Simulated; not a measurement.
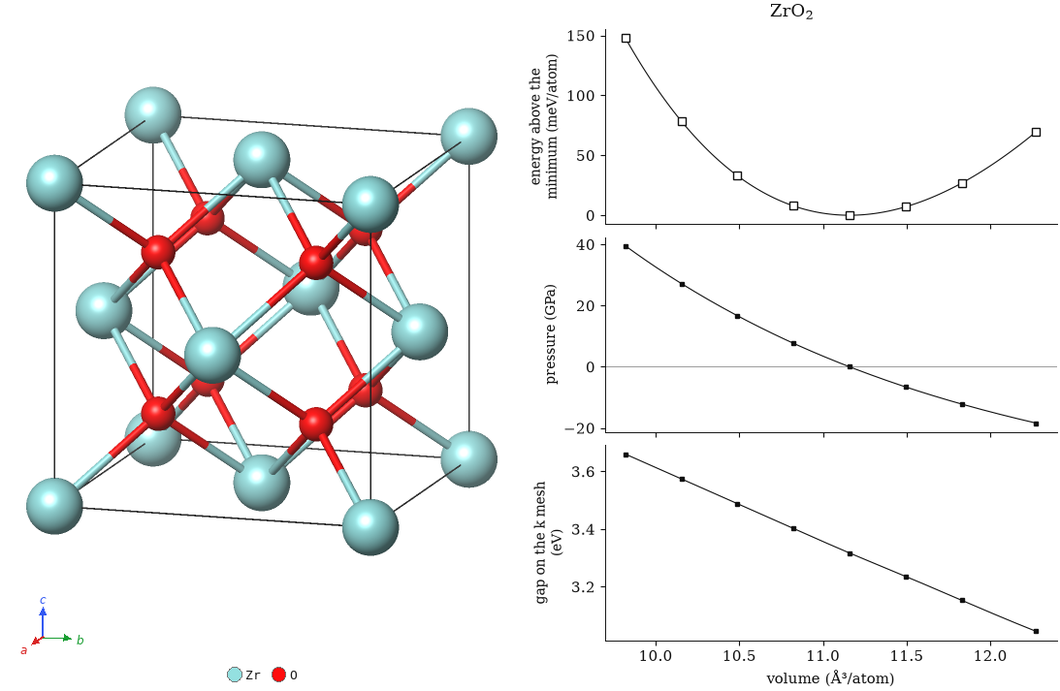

The picture above shows the energy above the minimum, pressure and gap on the k mesh against volume for ZrO₂, space group Fm-3m (No. 225) (cell built by us, not taken from a database). The conventional cell is drawn beside the plot.

The given structure:
```
CELL_PARAMETERS angstrom
0.00000 2.55796 2.55796
2.55796 0.00000 2.55796
2.55796 2.55796 0.00000
ATOMIC_POSITIONS crystal
Zr 0.00000 0.00000 0.00000
O 0.25000 0.25000 0.25000
O 0.75000 0.75000 0.75000
```

How it was computed, with an electronic-structure code: third-order Birch-Murnaghan fit to density functional energies at scaled volumes of the given relaxed cell, shape and atoms relaxed at each volume (as far as symmetry leaves them free); energies count from the fitted minimum; plane waves with PAW datasets, Γ-centred k mesh. Level: PBE, no spin polarisation.

- wave cutoff: 420 eV
- k mesh: 8×8×8
- occupations: Gaussian
- smearing width: 0.02 eV

### What equilibrium volume and bulk modulus follow from the curve?

A third-order Birch–Murnaghan fit gives V0 = 11.16 Å³/atom, B0 = 236 GPa and B′ = 4.2.

### How does the pressure vary with volume?

It falls from 39.49 GPa at volume 9.819 Å³/atom to −18.41 GPa at 12.274 Å³/atom, and changes sign near 11.16 Å³/atom.

The computed values:

| volume (Å³/atom) | energy above the minimum (meV/atom) | pressure (GPa) | gap on the k mesh (eV) |
| --- | --- | --- | --- |
| 9.819 | 147.7 | 39.49 | 3.660 |
| 10.154 | 78.4 | 27.16 | 3.574 |
| 10.489 | 32.9 | 16.65 | 3.488 |
| 10.823 | 7.8 | 7.67 | 3.402 |
| 11.158 | −0.1 | −0.01 | 3.317 |
| 11.493 | 7.1 | −6.58 | 3.236 |
| 11.828 | 26.7 | −12.18 | 3.153 |
| 12.274 | 69.7 | −18.41 | 3.045 |

Wall times with 3 atoms in the input, where recorded: PBE single point (7 runs), 0.79 to 1.3 s each; PBE cell relaxation, 2.4 s. They ran on one thread of Intel Xeon Platinum 8488C (Sapphire Rapids). Launch command: `dft run input.yaml --threads 1 --pin off --max-ram 2560MiB --backend cpu --events-out ev --progress --plain --runs-dir out`. Each time covers all that its run computed. The hosts were shared, and the program was a development build.
